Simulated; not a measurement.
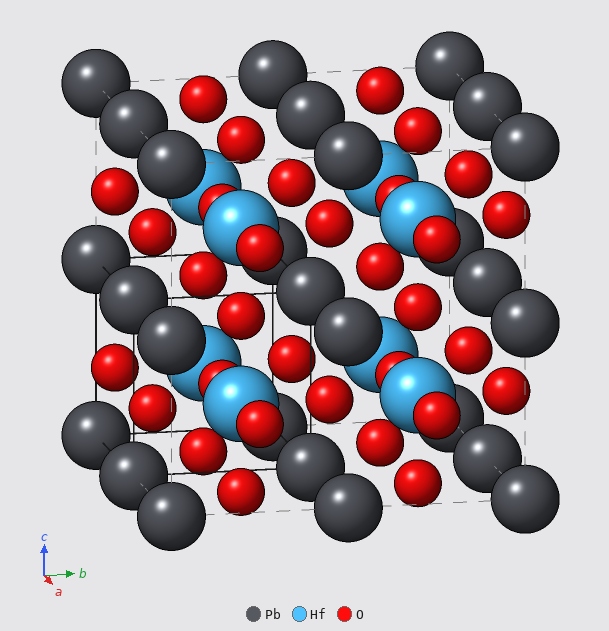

Figure: spheres-only view slightly off an axis. 2×2×2 cells are drawn; the solid outline is the conventional unit cell.

HfPbO$_{3}$, space group Pm-3m (No. 221), a = 4.13 Å, b = 4.13 Å, c = 4.13 Å, α = 90.00°, β = 90.00°, γ = 90.00°.

Calculation details: Hartree-Fock, plane waves, PAW; E_cut = 420 eV, a 4×4×4 grid in reciprocal space, no spin polarisation.

Question: What is the electronic character?

Answer: An insulator at this level, with a gap of 10.14 eV, direct.

Question: Give the pressure and its sign.

Answer: The computed pressure is 5.4 GPa (compressed: it would expand).

The cell started as a structure type filled with these elements by a generator (whether the compound takes this form wasn't checked). Earlier steps of the study may have refined or changed the cell and positions. A calculation with the program used it as input.

At this level of theory the cell isn't at rest (compressed, at 5 GPa), so its distances can differ from those at equilibrium, the more so the softer the solid.

A run of the calculation behind this (5 atoms in its input) took 79 s of wall time on one NVIDIA H100 GPU, with 2 threads of AMD EPYC 7R13 (Zen 3). The host was shared, and the program was a development build.
